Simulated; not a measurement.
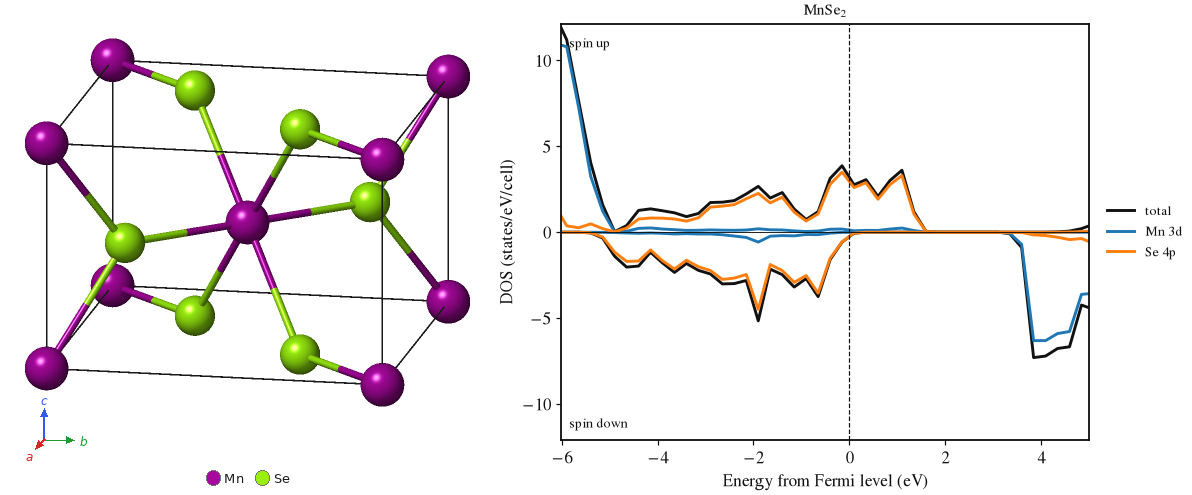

Write a caption that states what the plot shows.

Density of states of MnSe2, space group P4_2/mnm (No. 136), 6 atoms in the cell, a structure borrowed from another compound, beside the structure. Computed with an electronic-structure code: DFT with r2SCAN, PAW plane waves, Ueff = 4.6 eV on Mn d; intersite V = 0.27 eV between Mn d and Se p, spin-polarised, 4×4×6 k mesh. Energies are counted from the Fermi level. The partial curves are projected on Löwdin-orthogonalised atomic shells. Spin-down states are drawn negative.

It is a metal. The density of states at the Fermi level is about 3.6 per eV and cell (mean within 0.25 eV), or 0.6 per atom. By projected weight, the states within 0.3 eV of the Fermi level are Se 4p almost alone. At the Fermi level spin up gives about 3.3 and spin down about 0.32 states per eV, a polarisation (up − down)/(up + down) of about 0.8. The two spin channels differ: the cell has a net moment of 6.1 μB, with spin up in the majority. Local moments are larger (12.1 μB in all) and partly cancel.

The structure was built from a prototype or by substitution, so it need not be a known phase.

The run behind this (6 atoms in its input) took 2.4 min of wall time on one thread (processor not recorded). The program was a development build.
